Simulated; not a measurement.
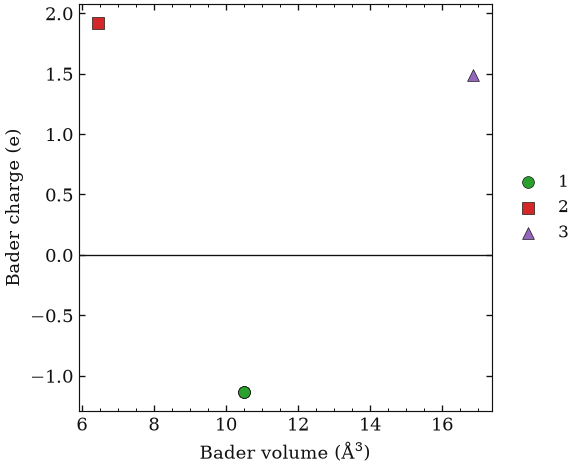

Bader charges of the atoms (positive: electrons lost), against the volumes of their basins.

The material is FePbO₃, space group Pm-3m, 5 atoms in the cell, a structure borrowed from another compound; a = 3.80 Å, b = 3.80 Å, c = 3.80 Å, α = 90.00°, β = 90.00°, γ = 90.00°.

Computed with an electronic-structure code: DFT with r2SCAN, PAW plane waves, spin-polarised, 6×6×6 k mesh, Gaussian smearing of 0.019 eV.

Question: Which number is which element?

Answer: 1 is O; 2 is Fe; 3 is Pb. The Bader charges are Fe +1.92 e, Pb +1.49 e and O −1.14 e.

The structure was built from a prototype or by substitution, so it need not be a known phase. The cell is at 10 GPa in this functional. Spin-orbit coupling is left out, which matters for Pb.

The run behind this (5 atoms in its input) took 2 min on one thread (processor not recorded). The program was a development build.
